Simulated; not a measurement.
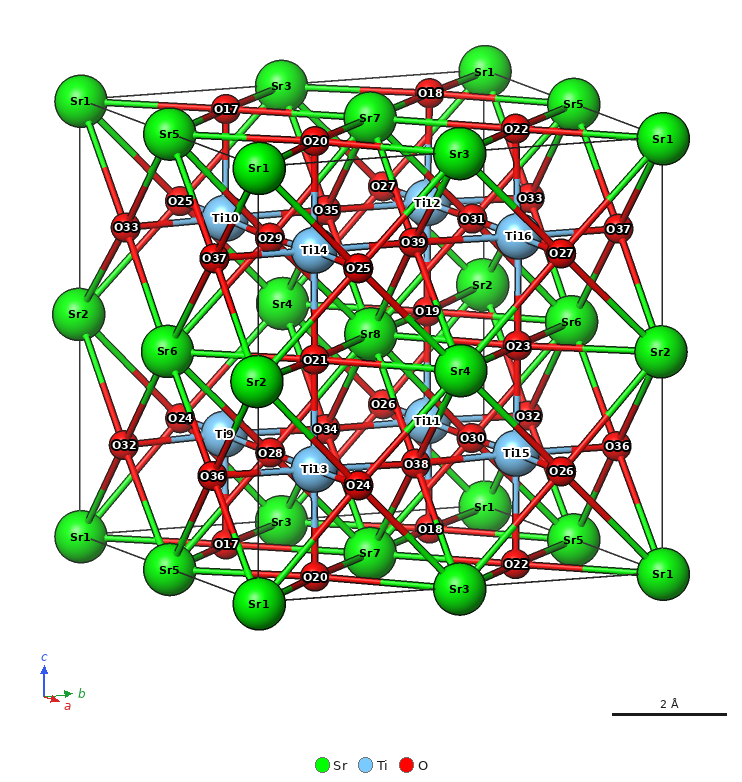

The input geometry of run A (ball-and-stick view of the cell of the calculation, seen slightly off an axis; atoms are numbered from 1 in the order of the input).

## Two runs on Sr₈Ti₈O₂₃

System: Sr₈Ti₈O₂₃ (defect cell, 39 atoms in the cell, total charge +2).
Method of run A: DFT, PBEsol, PAW, plane waves.

Text and figures count atoms from 1; the logs count them from 0 in places.

### Input, run A
```yaml
crystal:
  lattice:
    - [7.782821, 0.000000, 0.000000]
    - [0.000000, 7.782821, 0.000000]
    - [0.000000, 0.000000, 7.782821]
  atoms:
    - { symbol: Sr, position: [0.002106, 0.001967, 0.996061] }
    - { symbol: Sr, position: [0.995540, 0.999194, 0.505853] }
    - { symbol: Sr, position: [0.000579, 0.498904, 0.996161] }
    - { symbol: Sr, position: [0.002493, 0.500749, 0.497716] }
    - { symbol: Sr, position: [0.499601, 0.002172, 0.997479] }
    - { symbol: Sr, position: [0.500104, 0.996450, 0.498742] }
    - { symbol: Sr, position: [0.502601, 0.496956, 0.001138] }
    - { symbol: Sr, position: [0.498541, 0.500347, 0.504468] }
    - { symbol: Ti, position: [0.247675, 0.248035, 0.252736] }
    - { symbol: Ti, position: [0.244914, 0.251901, 0.747900] }
    - { symbol: Ti, position: [0.247539, 0.750203, 0.249139] }
    - { symbol: Ti, position: [0.248846, 0.750007, 0.750368] }
    - { symbol: Ti, position: [0.754788, 0.247086, 0.250309] }
    - { symbol: Ti, position: [0.749079, 0.249717, 0.752010] }
    - { symbol: Ti, position: [0.751087, 0.748626, 0.252222] }
    - { symbol: Ti, position: [0.750757, 0.754068, 0.750233] }
    - { symbol: O, position: [0.251473, 0.250599, 0.999793] }
    - { symbol: O, position: [0.252567, 0.754124, 0.002163] }
    - { symbol: O, position: [0.250828, 0.749697, 0.500850] }
    - { symbol: O, position: [0.749829, 0.251220, 0.002961] }
    - { symbol: O, position: [0.753019, 0.248797, 0.501929] }
    - { symbol: O, position: [0.751222, 0.747179, 0.998079] }
    - { symbol: O, position: [0.753259, 0.751070, 0.499929] }
    - { symbol: O, position: [0.996710, 0.249751, 0.250456] }
    - { symbol: O, position: [0.000137, 0.247933, 0.749744] }
    - { symbol: O, position: [0.002490, 0.749122, 0.249445] }
    - { symbol: O, position: [0.001611, 0.749515, 0.749827] }
    - { symbol: O, position: [0.499104, 0.251134, 0.248940] }
    - { symbol: O, position: [0.501009, 0.249446, 0.742828] }
    - { symbol: O, position: [0.497425, 0.750145, 0.248292] }
    - { symbol: O, position: [0.497301, 0.751907, 0.751885] }
    - { symbol: O, position: [0.251325, 0.997862, 0.245008] }
    - { symbol: O, position: [0.247998, 0.004080, 0.744004] }
    - { symbol: O, position: [0.250418, 0.497438, 0.248073] }
    - { symbol: O, position: [0.243916, 0.502076, 0.749692] }
    - { symbol: O, position: [0.751635, 0.996725, 0.251853] }
    - { symbol: O, position: [0.749059, 0.002582, 0.750605] }
    - { symbol: O, position: [0.750508, 0.500171, 0.245491] }
    - { symbol: O, position: [0.749752, 0.494641, 0.753737] }
  symmetry: { detect: false }
kpoints:
  mp_grid: { grid: [1, 1, 1], shift: [0.25, 0.25, 0.25] }
hamiltonian:
  xc: pbesol
total_charge: 2
scf:
  occupations: { method: fermi_dirac, width: 0.01 }
relax:
  f_tol: 0.03
  max_steps: 80
  escape_saddle: false
  adjacent_minimum: "off"
output:
  forces: true
  eigenvalues: true
  populations: true
  charged_corrections: { epsilon: 300 }
```

Command:
```bash
dft run in.yaml --threads 8 --pin off --max-ram 17100MiB --runs-dir r --events-out ev --progress --plain
```

Hardware: 8 threads of Arm Neoverse-V2, 18 GiB of memory available, shared host.

### Output, shortened to warnings, some set-up lines, iterations and results (run A)
```
Basis set: ecut = 420 eV, 9171 PW (Γ), exchange–correlation on 108×108×108 points (8 copies of the dense FFT grid, shifted against one another)
Symmetry: 1 space group operations
k-points: 1
Initial density: superposition of atomic densities (neutral atoms scaled as one to the charged cell's electrons: chi_scale 0, normalization atom), corrected by the library's trained network
[...]
SCF iter   1: F=—  HF=-60717.237121 eV  |F-HF|=—  |Δ(HF+E_count)|=         —  Δρ=1.84e-2  dr2=4.12e0  ethr=1.77e-3  ⟨swp⟩=7.0  Hψ=865  notcnv=0  defer=5
SCF iter   2: F=—  HF=-60716.606287 eV  |F-HF|=—  |Δ(HF+E_count)|=   6.31e-1  Δρ=1.05e-2  dr2=1.63e0  ethr=1.32e-3  ⟨swp⟩=3.0  Hψ=235  notcnv=0  defer=30
SCF iter   3: F=—  HF=-60716.183467 eV  |F-HF|=—  |Δ(HF+E_count)|=   4.23e-1  Δρ=2.47e-3  dr2=4.40e-2  ethr=5.23e-4  ⟨swp⟩=3.0  Hψ=331  notcnv=0  defer=30
SCF iter   4: F=—  HF=-60716.175681 eV  |F-HF|=—  |Δ(HF+E_count)|=   7.79e-3  Δρ=9.30e-4  dr2=4.38e-3  ethr=1.41e-5  ⟨swp⟩=3.0  Hψ=312  notcnv=0  defer=30
SCF iter   5: F=—  HF=-60716.174710 eV  |F-HF|=—  |Δ(HF+E_count)|=   9.71e-4  Δρ=2.13e-4  dr2=2.51e-4  ethr=1.40e-6  ⟨swp⟩=2.0  Hψ=322  notcnv=0  defer=30
[... 32 lines ...]
SCF iter   4: F=—  HF=-60718.475016 eV  |F-HF|=—  |Δ(HF+E_count)|=   3.18e-4  Δρ=1.75e-5  dr2=1.09e-6  ethr=2.71e-9  ⟨swp⟩=2.0  Hψ=319  notcnv=0  defer=32
SCF iter   5: F=-60718.475016 eV  HF=-60718.475016 eV  |F-HF|=1.20e-8  |Δ(HF+E_count)|=   1.43e-7  Δρ=4.03e-6  dr2=7.20e-8  ethr=3.50e-10  ⟨swp⟩=2.0  Hψ=232  notcnv=0  …
SCF iter   6: F=-60718.475016 eV  HF=-60718.475016 eV  |F-HF|=3.41e-9  |Δ(HF+E_count)|=   1.02e-8  Δρ=1.68e-6  dr2=9.08e-9  ethr=2.31e-11  ⟨swp⟩=9.0  Hψ=915  notcnv=0
SCF 12 converged in 6 iterations: F = -60718.475016 eV  dr2 = 9.08e-9
relax step  12: F+E_penalty+E_count = -60718.47501566 eV  Δ(F+E_penalty+E_count) = -5.167e-4 eV  max|allowed force component| = 6.107e-3 eV/Å  Δτ_max = 0.0092 Å  (6 SCF …
SCF converged after 6 iterations
Free energy (F): -60718.475016 eV
Harris-Foulkes:  -60718.475016 eV  (|F-HF|=3.41e-9)
Internal energy: -60718.475016 eV  (E = F + TS)
E sigma→0 (E₀):  -60718.475016 eV
Fermi energy:    10.904496 eV
--- Per-component energies (eV) ---
  E_band       = -1699.884747
  E_kinetic    = 8157.261227
  E_local      = -19151.719331  (includes V_loc(G=0)·N_el)
  E_nonlocal   = 2758.764852
  E_hartree    = 6722.678115
  E_xc         = -3834.194888
  E_vxc        = -4430.937171  (∫ρ·V_xc dr)
  E_paw        = -32813.542920  (= ΣΔE_a)
  E_vpaw       = -2478.671978  (= ΣTr[D̂ρ^β])
  E_aug_tail   = 0.057638  (compensation charges beyond the density's cutoff)
  E_ewald      = -22560.781185
  E_core_change = 3.001476  (= ΣΔE_core)
  E_smearing   = -0.000000  (= −TS)
  E_closure    = 0.000000  (closes the sum)
  E_deformation_potential = 41.227651  (in the stress; not in F)
  Σ components = -60718.475016   (vs F -60718.475016, Δ=0.00e0)
--- Forces (eV/Å), atoms counted from 1 ---
  atom   1  Sr     0.00042810    -0.00111014    -0.00231732
  atom   2  Sr    -0.00118762    -0.00070735     0.00096915
  atom   3  Sr    -0.00008925    -0.00049347    -0.00052468
  atom   4  Sr    -0.00015984     0.00037706     0.00010842
  atom   5  Sr    -0.00002360     0.00065818    -0.00030910
  atom   6  Sr     0.00059571    -0.00068975     0.00053767
  atom   7  Sr    -0.00067349    -0.00045609     0.00194020
  atom   8  Sr     0.00130103     0.00212842    -0.00173929
  atom   9  Ti     0.00059539     0.00169054    -0.00581883
  atom  10  Ti    -0.00313236    -0.00188976     0.00610699
  atom  11  Ti    -0.00372329     0.00136553     0.00147850
  atom  12  Ti     0.00241062    -0.00117737    -0.00077693
  atom  13  Ti    -0.00011326    -0.00265382    -0.00099732
  atom  14  Ti    -0.00327624     0.00323700    -0.00304714
  atom  15  Ti     0.00143615     0.00089085    -0.00056366
  atom  16  Ti    -0.00271413    -0.00227566    -0.00044190
  atom  17  O     -0.00016900     0.00001061     0.00123548
  atom  18  O     -0.00036464     0.00004341    -0.00109553
  atom  19  O      0.00070015    -0.00041026    -0.00222563
  atom  20  O      0.00018038     0.00087839    -0.00068284
  atom  21  O      0.00034496     0.00074253     0.00082893
  atom  22  O      0.00023762     0.00078964     0.00020278
  atom  23  O      0.00027129     0.00149951     0.00156629
  atom  24  O      0.00149287    -0.00046301     0.00114398
  atom  25  O     -0.00151336     0.00167596    -0.00257332
  atom  26  O      0.00049929    -0.00133488    -0.00127161
  atom  27  O      0.00228714     0.00128839     0.00124576
  atom  28  O      0.00246492    -0.00145385     0.00229780
  atom  29  O     -0.00193618    -0.00057704     0.00003222
[...]
```

The input of run B differs as follows (lines with − go, lines with + come):
```diff
-total_charge: 2
-  charged_corrections: { epsilon: 300 }
```

How does run B compare with run A?

The total energies belong to different systems, so their difference says nothing on which is more stable or more accurate. A charged cell is computed with a uniform neutralising background, so its energy and pressure depend on the cell and aren't those of a real crystal.

### Output, shortened to warnings, some set-up lines, iterations and results (run B)
```
Basis set: ecut = 420 eV, 9171 PW (Γ), exchange–correlation on 108×108×108 points (8 copies of the dense FFT grid, shifted against one another)
Symmetry: 1 space group operations
k-points: 1
Initial density: superposition of atomic densities (neutral atoms: chi_scale 0, normalization atom), corrected by the library's trained network
[...]
SCF iter   1: F=—  HF=-60693.928761 eV  |F-HF|=—  |Δ(HF+E_count)|=         —  Δρ=1.85e-2  dr2=1.96e0  ethr=1.77e-3  ⟨swp⟩=7.0  Hψ=868  notcnv=0  defer=10
SCF iter   2: F=—  HF=-60693.555568 eV  |F-HF|=—  |Δ(HF+E_count)|=   3.73e-1  Δρ=5.61e-3  dr2=3.30e-1  ethr=6.26e-4  ⟨swp⟩=2.0  Hψ=269  notcnv=0  defer=33
SCF iter   3: F=—  HF=-60693.495195 eV  |F-HF|=—  |Δ(HF+E_count)|=   6.04e-2  Δρ=2.10e-3  dr2=3.98e-2  ethr=1.05e-4  ⟨swp⟩=2.0  Hψ=235  notcnv=0  defer=33
SCF iter   4: F=—  HF=-60693.486685 eV  |F-HF|=—  |Δ(HF+E_count)|=   8.51e-3  Δρ=4.87e-4  dr2=1.56e-3  ethr=1.27e-5  ⟨swp⟩=4.0  Hψ=244  notcnv=0  defer=31
SCF iter   5: F=—  HF=-60693.485960 eV  |F-HF|=—  |Δ(HF+E_count)|=   7.24e-4  Δρ=1.64e-4  dr2=1.96e-4  ethr=4.98e-7  ⟨swp⟩=2.0  Hψ=243  notcnv=0  defer=31
[... 44 lines ...]
SCF iter   4: F=—  HF=-60694.134145 eV  |F-HF|=—  |Δ(HF+E_count)|=   5.96e-4  Δρ=2.95e-5  dr2=4.83e-6  ethr=1.17e-8  ⟨swp⟩=2.0  Hψ=318  notcnv=0  defer=32
SCF iter   5: F=—  HF=-60694.134145 eV  |F-HF|=—  |Δ(HF+E_count)|=   2.23e-7  Δρ=8.69e-6  dr2=4.08e-7  ethr=1.54e-9  ⟨swp⟩=2.0  Hψ=231  notcnv=0  defer=32
SCF iter   6: F=-60694.134145 eV  HF=-60694.134145 eV  |F-HF|=1.40e-8  |Δ(HF+E_count)|=   1.74e-8  Δρ=2.75e-6  dr2=3.88e-8  ethr=3.18e-11  ⟨swp⟩=12.0  Hψ=918  notcnv=0
SCF 20 converged in 6 iterations: F = -60694.134145 eV  dr2 = 3.88e-8
relax step  20: F+E_penalty+E_count = -60694.13414475 eV  Δ(F+E_penalty+E_count) = -5.358e-4 eV  max|allowed force component| = 1.605e-2 eV/Å  Δτ_max = 0.0084 Å  (6 SCF …
SCF converged after 6 iterations
Free energy (F): -60694.134145 eV
Harris-Foulkes:  -60694.134145 eV  (|F-HF|=1.40e-8)
Internal energy: -60694.134143 eV  (E = F + TS)
E sigma→0 (E₀):  -60694.134144 eV
Entropy (-TS):   -0.000001 eV (-0.000 meV/atom)
Fermi energy:    12.279706 eV
--- Per-component energies (eV) ---
  E_band       = -1665.126274
  E_kinetic    = 8196.504095
  E_local      = -19084.365617  (includes V_loc(G=0)·N_el)
  E_nonlocal   = 2770.870412
  E_hartree    = 6698.214149
  E_xc         = -3853.866066
  E_vxc        = -4456.740439  (∫ρ·V_xc dr)
  E_paw        = -32820.558226  (= ΣΔE_a)
  E_vpaw       = -2487.890776  (= ΣTr[D̂ρ^β])
  E_aug_tail   = 0.057081  (compensation charges beyond the density's cutoff)
  E_ewald      = -22603.991448
  E_core_change = 3.001476  (= ΣΔE_core)
  E_smearing   = -0.000001  (= −TS)
  E_closure    = -0.000000  (closes the sum)
  Σ components = -60694.134145   (vs F -60694.134145, Δ=0.00e0)
--- Forces (eV/Å), atoms counted from 1 ---
  atom   1  Sr     0.00557730    -0.00875024    -0.00258954
  atom   2  Sr     0.00153394    -0.00351433     0.00411311
  atom   3  Sr    -0.00054423     0.00984295    -0.00445075
  atom   4  Sr    -0.00342195     0.00340921     0.00634169
  atom   5  Sr    -0.00536476     0.00083164    -0.00180636
  atom   6  Sr    -0.00195018     0.00112854     0.00140940
  atom   7  Sr    -0.00123936    -0.00194279    -0.00182237
  atom   8  Sr     0.00210646    -0.00187153     0.00477045
  atom   9  Ti     0.00217713    -0.00779332    -0.00144132
  atom  10  Ti     0.00941487     0.00199249     0.00172743
  atom  11  Ti    -0.00729999     0.00609425    -0.01089330
  atom  12  Ti    -0.01532930     0.00369976     0.00490196
  atom  13  Ti    -0.00782702    -0.00373377     0.00496086
  atom  14  Ti    -0.00405660     0.00146523    -0.00807123
  atom  15  Ti     0.00457418    -0.00108968    -0.00260249
  atom  16  Ti     0.00869059    -0.00968287     0.00111801
  atom  17  O     -0.00336494    -0.00077494     0.00571259
  atom  18  O      0.00306405    -0.00381467    -0.00135475
  atom  19  O      0.00122922    -0.00266152     0.00150039
  atom  20  O     -0.00365620    -0.00073930     0.01106456
  atom  21  O     -0.00320036     0.00288771    -0.00995185
  atom  22  O     -0.00005544     0.00102351     0.00748231
  atom  23  O      0.00136342    -0.00239416    -0.00712751
  atom  24  O      0.00183113     0.00158152    -0.00720116
  atom  25  O      0.00156413    -0.00302026    -0.00018024
  atom  26  O     -0.00820513    -0.00103849     0.00080838
  atom  27  O      0.00148675     0.00247283     0.00320894
  atom  28  O      0.01223390     0.00002440    -0.00572553
  atom  29  O      0.00110818     0.00099734    -0.00293552
[...]
```

### The two runs side by side

| quantity | run A | run B |
| --- | --- | --- |
| outcome | converged | converged |
| free energy per atom (eV) | −1556.8840 | −1556.2598 |
| largest force (eV/Å) | 0.007 | 0.017 |
| irreducible k-points | 1 | 1 |

For both runs: The k-point mesh may be coarse for a cell of this size, so the results may not be converged.
